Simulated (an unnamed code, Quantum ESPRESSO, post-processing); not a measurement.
# Gate doping of honeycomb GaN, 1 layer, part 5 of 7

Aim: where the induced charge goes and how the bands change when honeycomb GaN, 1 layer is doped by a gate.

Quantum ESPRESSO 7.5; plane-wave DFT, PBE, GBRV ultrasoft pseudopotentials; geometry by the unnamed code with PAW datasets.

So far. Step 7 (Ground state: charge -0.0357 e against a gate): The run needed 11 iterations to bring the estimated error under 1e-07 Ry. Step 8 (Density by pp.x): The density integrates to 24.036 electrons, as the 24.04 of the input ask.

## Step 13: Electrostatic potential

The vacuum level is read from the electrostatic potential (plot_num = 11), averaged over planes.

The input, g2.pot.in:

```
&inputpp
  prefix = 'g2'
  outdir = './out'
  filplot = 'g2.pot.dat'
  plot_num = 11
/
```

Launch:

```sh
> OMP_NUM_THREADS=1 mpirun -n 2 pp.x -in g2.pot.in > g2.pot.out
```

Hardware: 2 MPI ranks of Arm Neoverse V2, shared host.

## Step 14: Bands along a path: charge 0.0357 e against a gate

The input, g2.bands.in:

```
&control
  prefix = 'g2.bands'
  outdir = './out'
  pseudo_dir = './pseudo'
  calculation = 'bands'
  tefield = .true.
  dipfield = .true.
  gate = .true.
/
&system
  ibrav = 0
  nat = 2
  ntyp = 2
  ecutwfc = 40
  ecutrho = 200
  occupations = 'smearing'
  smearing = 'fd'
  degauss = 0.004
  edir = 3
  emaxpos = 0.251636
  eopreg = 0.01
  eamp = 0.0
  zgate = 0.263636
  block = .true.
  block_1 = 0.172727
  block_2 = 0.354545
  block_height = 2.0
  tot_charge = 0.0357
  nbnd = 18
/
&electrons
  conv_thr = 1e-07
  mixing_beta = 0.4
  electron_maxstep = 120
  mixing_mode = 'local-TF'
/
ATOMIC_SPECIES
  N   14.0070  n_pbe_v1.2.uspp.F.UPF
  Ga  69.7230  ga_pbe_v1.4.uspp.F.UPF
CELL_PARAMETERS angstrom
  3.21111132371931 -0.00000000000000 0.00000000000000
  -1.60555566185966 2.78090398072080 0.00000000000000
  0.00000000000000 0.00000000000000 22.00000000000000
ATOMIC_POSITIONS crystal
  N   0.666666666667 0.333333333333 0.499999994216
  Ga  0.333333333333 0.666666666667 0.500000005784
K_POINTS crystal_b
4
  0.0000000000 0.0000000000 0.0000000000 14
  0.5000000000 0.0000000000 0.0000000000 14
  0.3333333333 0.3333333333 0.0000000000 14
  0.0000000000 0.0000000000 0.0000000000 1
```

Launch:

```sh
> cp -r out/g2.save out/g2.bands.save
> cp out/g2.xml out/g2.bands.xml
> OMP_NUM_THREADS=1 mpirun -n 2 pw.x -nk 2 -in g2.bands.in > g2.bands.out
```

Log:

```text
[banner, memory and clock lines left out]
Program PWSCF v.7.5 starts
[citation notice left out]

[...]
Message from routine setup:
[...]
bravais-lattice index     =            0
     lattice parameter (alat)  =       6.0681  a.u.
     unit-cell volume          =    1325.7470 (a.u.)^3
     number of atoms/cell      =            2
     number of atomic types    =            2
     number of electrons       =        23.96
     number of Kohn-Sham states=           18
     kinetic-energy cutoff     =      40.0000  Ry
     charge density cutoff     =     200.0000  Ry
     Exchange-correlation=  SLA  PW   PBX  PBC
                           (   1   4   3   4   0   0   0)

[...]
PseudoPot. # 1 for N  read from file:
     ./pseudo/n_pbe_v1.2.uspp.F.UPF
     Pseudo is Ultrasoft + core correction, Zval =  5.0
     Generated by new atomic code, or converted to UPF format
     Using radial grid of  729 points,  4 beta functions with:
                l(1) =   0
                l(2) =   0
                l(3) =   1
                l(4) =   1
     Q(r) pseudized with  8 coefficients,  rinner =    0.900   0.900   0.900

     PseudoPot. # 2 for Ga read from file:
     ./pseudo/ga_pbe_v1.4.uspp.F.UPF
     Pseudo is Ultrasoft + core correction, Zval = 19.0
     Generated by new atomic code, or converted to UPF format
     Using radial grid of  871 points,  6 beta functions with:
                l(1) =   0
                l(2) =   0
                l(3) =   1
                l(4) =   1
                l(5) =   2
                l(6) =   2
     Q(r) pseudized with  8 coefficients,  rinner =    1.250   1.250   1.250
                                                       1.250   1.250

     atomic species   valence    mass     pseudopotential
     N                 5.00    14.00700     N ( 1.00)
     Ga               19.00    69.72300     Ga( 1.00)

      6 Sym. Ops. (no inversion) found

                                    s                        frac. trans.

      isym =  1     identity

 cryst.   s( 1) = (     1          0          0      )
                  (     0          1          0      )
                  (     0          0          1      )

 cart.    s( 1) = (  1.0000000 -0.0000000  0.0000000 )
                  (  0.0000000  1.0000000  0.0000000 )
                  (  0.0000000  0.0000000  1.0000000 )

      isym =  2     120 deg rotation - cryst. axis [0,0,1]

 cryst.   s( 2) = (     0          1          0      )
                  (    -1         -1          0      )
                  (     0          0          1      )

 cart.    s( 2) = ( -0.5000000 -0.8660254  0.0000000 )
                  (  0.8660254 -0.5000000  0.0000000 )
                  (  0.0000000  0.0000000  1.0000000 )

      isym =  3     120 deg rotation - cryst. axis [0,0,-1]

 cryst.   s( 3) = (    -1         -1          0      )
                  (     1          0          0      )
                  (     0          0          1      )

 cart.    s( 3) = ( -0.5000000  0.8660254  0.0000000 )
                  ( -0.8660254 -0.5000000  0.0000000 )
                  (  0.0000000  0.0000000  1.0000000 )

      isym =  4     inv. 180 deg rotation - cart. axis [1,0,0]

 cryst.   s( 4) = (    -1          0          0      )
                  (     1          1          0      )
                  (     0          0          1      )

 cart.    s( 4) = ( -1.0000000 -0.0000000  0.0000000 )
                  (  0.0000000  1.0000000  0.0000000 )
                  (  0.0000000  0.0000000  1.0000000 )

      isym =  5     inv. 180 deg rotation - cryst. axis [0,1,0]

 cryst.   s( 5) = (     1          1          0      )
                  (     0         -1          0      )
                  (     0          0          1      )

 cart.    s( 5) = (  0.5000000  0.8660254  0.0000000 )
                  (  0.8660254 -0.5000000  0.0000000 )
                  (  0.0000000  0.0000000  1.0000000 )

      isym =  6     inv. 180 deg rotation - cryst. axis [1,1,0]

 cryst.   s( 6) = (     0         -1          0      )
                  (    -1          0          0      )
                  (     0          0          1      )

 cart.    s( 6) = (  0.5000000 -0.8660254  0.0000000 )
                  ( -0.8660254 -0.5000000  0.0000000 )
                  (  0.0000000  0.0000000  1.0000000 )

[...]
number of k points=    43  Fermi-Dirac smearing, width (Ry)=  0.0040
[...]
Dense  grid:    63457 G-vectors     FFT dimensions: (  27,  27, 192)

     Smooth grid:    45287 G-vectors     FFT dimensions: (  25,  25, 180)

     Adding charged plate to compensate the charge of the system - add_gatefield
     see PRB 89, 245406 (2014), works only for 2D systems perpendicular to z
                                i.e. 3rd lattice vector is (0,0,c)

        prefactor of the potential in [Ha a.u.]:     0.007034
               position of the gate within cell:     0.26364
         ion-gate + gate-gate contribution to the total energy:     2.537088
                         gate-gate contribution:     0.001740

        Adding potential to prevent charge spilling into region of the gate
        Potential is linearly increased and decreased within the first/last eopreg of block_size
        block_size =  0.18182 in units of unit cell length
        block_height =  2.00000 in Ry

     The potential is recalculated from file :
     ./out/g2.bands.save/charge-density

     negative rho (up, down):  5.255E-04 0.000E+00

     Adding external electric field

     Computed dipole along edir(3) :
        Elec. dipole         -2.4227 Ry au,         -6.1579 Debye
        Ion. dipole          -2.4202 Ry au,         -6.1516 Debye
        Dipole                0.2626 Ry au,          0.6674 Debye
        Dipole field          0.0025 Ry au,

        Potential amp.       -0.2049 Ry
        Total length         41.1582 bohr

     Starting wfcs are   16 randomized atomic wfcs +    2 random wfcs

     Band Structure Calculation
     Davidson diagonalization with overlap

     Computing kpt #:     1  of    22 on this pool

     Computing kpt #:     2  of    22 on this pool

     Computing kpt #:     3  of    22 on this pool

     Computing kpt #:     4  of    22 on this pool

     Computing kpt #:     5  of    22 on this pool

     Computing kpt #:     6  of    22 on this pool

     Computing kpt #:     7  of    22 on this pool

     Computing kpt #:     8  of    22 on this pool

     Computing kpt #:     9  of    22 on this pool

     Computing kpt #:    10  of    22 on this pool

     Computing kpt #:    11  of    22 on this pool

     Computing kpt #:    12  of    22 on this pool

     Computing kpt #:    13  of    22 on this pool

     Computing kpt #:    14  of    22 on this pool

     Computing kpt #:    15  of    22 on this pool

     Computing kpt #:    16  of    22 on this pool

     Computing kpt #:    17  of    22 on this pool

     Computing kpt #:    18  of    22 on this pool

     Computing kpt #:    19  of    22 on this pool

     Computing kpt #:    20  of    22 on this pool

     Computing kpt #:    21  of    22 on this pool

     Computing kpt #:    22  of    22 on this pool

     ethr =  4.17E-10,  avg # of iterations = 63.4

     End of band structure calculation

          k = 0.0000 0.0000 0.0000 (  5555 PWs)   bands (ev):

   -96.5185 -96.3182 -96.3182 -18.9585 -17.0885 -17.0885 -16.7760 -16.7760
   -16.0935  -6.2431  -4.0289  -4.0289  -1.4136   1.1377   1.5937   2.3481
     3.1281   3.7815

          k = 0.0357 0.0206 0.0000 (  5625 PWs)   bands (ev):

   -96.5186 -96.3185 -96.3184 -18.9487 -17.0883 -17.0849 -16.7776 -16.7762
   -16.0875  -6.2230  -4.1592  -4.0557  -1.3118   1.1633   1.6175   2.3677
     3.1404   3.8094

[...]
```

Read from the output:

- valence top, on the run's zero: -3.717 eV
- conduction bottom, on the run's zero: -1.414 eV
- gap by band count: 2.303 eV

Band numbers count within the set of bands kept for display. The electronic bands at the labelled points (eV, zero at the Fermi level; v1 is the highest filled band, c1 the lowest empty one):

```tsv
point	v3	v2	v1	c1	c2	c3	c4
Γ	-2.53	-0.32	-0.32	2.30	4.85	5.30	6.06
M	-6.08	-2.10	-0.34	4.89	5.30	8.51	9.36
K	-5.56	-4.25	-0.01	5.18	7.47	9.02	9.64
Γ	-2.53	-0.32	-0.32	2.30	4.85	5.30	6.06
```

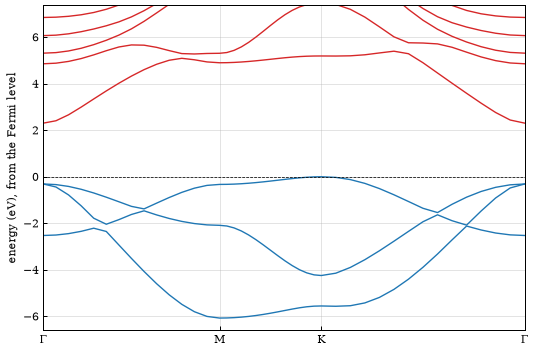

Electronic bands along the path; lines of filled and empty bands in two colours.

An edge by band count lies at the Fermi level or within reach of the smearing, so that band is partly filled.

Along this path the valence top lies at K and the conduction bottom at Γ.

## Step 15: Induced charge

Planar mean against z:

```tsv
z (Å)	planar mean (e/Å³)
5	-7.1e-8
6	-1.3e-6
7	-2.2e-5
8	-1.9e-4
9	-9.7e-4
10	-0.00290
11	0.00117
12	-1.1e-4
13	4.4e-5
14	7.1e-6
15	7.3e-7
16	5.2e-8
```

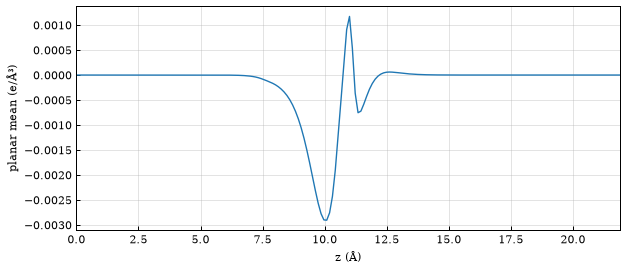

Planar mean against z.

The running integral, electrons below z by z:

```tsv
z (Å)	running integral, electrons below z (e/Å²)
5	-2.9e-8
6	-5.1e-7
7	-9.0e-6
8	-1.1e-4
9	-6.3e-4
10	-0.00274
11	-0.00373
12	-0.00406
13	-0.00402
14	-0.00400
15	-0.00400
16	-0.00400
17	-0.00400
18	-0.00400
19	-0.00400
20	-0.00400
21	-0.00400
```

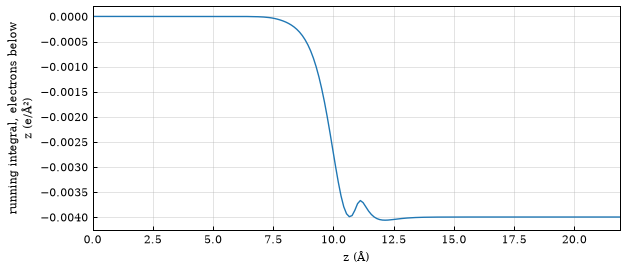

Running integral, electrons below z, plotted against z.

## Step 16: SCF with pw.x: charge -0.0892 e against a gate

The input, g3.in:

```
&control
  prefix = 'g3'
  outdir = './out'
  pseudo_dir = './pseudo'
  calculation = 'scf'
  tprnfor = .true.
  tefield = .true.
  dipfield = .true.
  gate = .true.
/
&system
  ibrav = 0
  nat = 2
  ntyp = 2
  ecutwfc = 40
  ecutrho = 200
  occupations = 'smearing'
  smearing = 'fd'
  degauss = 0.004
  edir = 3
  emaxpos = 0.251636
  eopreg = 0.01
  eamp = 0.0
  zgate = 0.263636
  block = .true.
  block_1 = 0.172727
  block_2 = 0.354545
  block_height = 2.0
  tot_charge = -0.0892
  nbnd = 18
/
&electrons
  conv_thr = 1e-07
  mixing_beta = 0.4
  electron_maxstep = 120
  mixing_mode = 'local-TF'
  startingpot = 'file'
/
ATOMIC_SPECIES
  N   14.0070  n_pbe_v1.2.uspp.F.UPF
  Ga  69.7230  ga_pbe_v1.4.uspp.F.UPF
CELL_PARAMETERS angstrom
  3.21111132371931 -0.00000000000000 0.00000000000000
  -1.60555566185966 2.78090398072080 0.00000000000000
  0.00000000000000 0.00000000000000 22.00000000000000
ATOMIC_POSITIONS crystal
  N   0.666666666667 0.333333333333 0.499999994216
  Ga  0.333333333333 0.666666666667 0.500000005784
K_POINTS automatic
  12 12 1 0 0 0
```

Launch:

```sh
> cp -r out/g2.save out/g3.save
> OMP_NUM_THREADS=1 mpirun -n 2 pw.x -nk 2 -in g3.in > g3.out
```

Log:

```text
[banner, memory and clock lines left out]
Program PWSCF v.7.5 starts
[...]
Message from routine setup:
[...]
number of electrons       =        24.09
     number of Kohn-Sham states=           18
     kinetic-energy cutoff     =      40.0000  Ry
     charge density cutoff     =     200.0000  Ry
[...]
number of k points=    19  Fermi-Dirac smearing, width (Ry)=  0.0040
[...]
Dense  grid:    63457 G-vectors     FFT dimensions: (  27,  27, 192)
[...]
The initial density is read from file :
[...]
negative rho (up, down):  5.282E-04 0.000E+00
[...]
Starting wfcs are   16 randomized atomic wfcs +    2 random wfcs
[...]
negative rho (up, down):  6.288E-03 0.000E+00
[...]
estimated scf accuracy    <       0.14158301 Ry
[...]
negative rho (up, down):  1.634E-02 0.000E+00
[...]
estimated scf accuracy    <       0.06049522 Ry
[...]
negative rho (up, down):  1.782E-02 0.000E+00
[...]
estimated scf accuracy    <       0.00480379 Ry
[...]
negative rho (up, down):  1.613E-02 0.000E+00
[...]
estimated scf accuracy    <       0.00164714 Ry
[...]
negative rho (up, down):  1.399E-02 0.000E+00
[...]
estimated scf accuracy    <       0.00122011 Ry
[...]
negative rho (up, down):  1.011E-02 0.000E+00
[...]
estimated scf accuracy    <       0.00097957 Ry
[...]
negative rho (up, down):  5.232E-03 0.000E+00
[...]
estimated scf accuracy    <       0.00073801 Ry
[...]
negative rho (up, down):  4.126E-03 0.000E+00
[...]
estimated scf accuracy    <       0.00106766 Ry
[...]
negative rho (up, down):  1.622E-03 0.000E+00
[...]
estimated scf accuracy    <       0.00028745 Ry
[...]
negative rho (up, down):  1.517E-03 0.000E+00
[...]
estimated scf accuracy    <       0.00005651 Ry
[...]
negative rho (up, down):  5.708E-04 0.000E+00
[...]
estimated scf accuracy    <       0.00000625 Ry
[...]
negative rho (up, down):  4.497E-04 0.000E+00
[...]
estimated scf accuracy    <       0.00000076 Ry
[...]
negative rho (up, down):  4.635E-04 0.000E+00
[...]
Total length         41.1582 bohr
[...]
estimated scf accuracy    <       0.00000014 Ry
[...]
negative rho (up, down):  4.605E-04 0.000E+00
[...]
Computed dipole along edir(3) :
[...]
Dipole               -0.6544 Ry au,         -1.6633 Debye
        Dipole field         -0.0062 Ry au,
        Potential amp.        0.5106 Ry
        Total length         41.1582 bohr
[...]
the Fermi energy is    -0.4157 ev
!    total energy              =    -441.32614797 Ry
     estimated scf accuracy    <       0.00000002 Ry
     smearing contrib. (-TS)   =      -0.00010657 Ry
     internal energy E=F+TS    =    -441.32604141 Ry
[...]
one-electron contribution =   -1706.97353857 Ry
     hartree contribution      =     855.86877710 Ry
     xc contribution           =     -53.98931729 Ry
     ewald contribution        =     470.07272560 Ry
     electric field correction =       0.00405902 Ry
     gate field correction     =      -6.30874725 Ry
     convergence has been achieved in  14 iterations
     negative rho (up, down):  4.605E-04 0.000E+00
[...]
Total force =     0.011695     Total SCF correction =     0.000410
[...]
```

Hardware: 2 MPI ranks.

This step gave:

* Fermi energy: -0.4157 eV

## Step 17: Density by pp.x

The input, g3.rho.in:

```
&inputpp
  prefix = 'g3'
  outdir = './out'
  filplot = 'g3.rho.dat'
  plot_num = 0
/
```

Launch:

```sh
> OMP_NUM_THREADS=1 mpirun -n 2 pp.x -in g3.rho.in > g3.rho.out
```

Read from the output:

- electrons by integration: 24.09 e

## Step 18: Potential by pp.x

The input, g3.pot.in:

```
&inputpp
  prefix = 'g3'
  outdir = './out'
  filplot = 'g3.pot.dat'
  plot_num = 11
/
```

Launch:

```sh
> OMP_NUM_THREADS=1 mpirun -n 2 pp.x -in g3.pot.in > g3.pot.out
```

Each curve counts from the Fermi level of its own run.

The runs together. Table of potential energy by z:

```tsv
z (Å)	4.0×10¹³ electrons per cm² (eV)	4.0×10¹³ holes per cm² (eV)	1.00×10¹⁴ electrons per cm² (eV)
0	2.86	5.27	2.97
2	2.86	5.27	2.97
4	27.6	30.0	27.7
6	27.3	35.2	23.5
8	1.49	6.50	-0.0811
10	-0.114	2.58	-0.187
12	-0.00365	2.48	0.0155
14	2.84	5.26	2.94
16	2.86	5.27	2.97
18	2.86	5.27	2.97
20	2.86	5.27	2.97
```

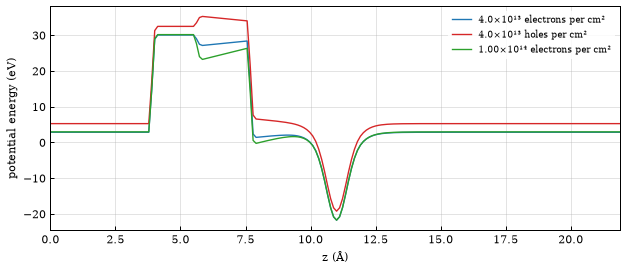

Potential energy, plotted against z.

[end of part 5 of 7]

[Logs are printed without paths, hosts, clocks, repeated set-up lines and the standing remarks that a program may print on its own settings, such as how far it seeks lower states.]

[Hosts, paths, dates, database ids (printed as entryN), source tags and the programs' standing remarks are cut or masked in the printed files.]

[Maps of the electrostatic potential energy from the unnamed code leave out the sawtooth potential of an applied field or a dipole correction, so their vacuum need not be flat; planar profiles and work functions include it.]
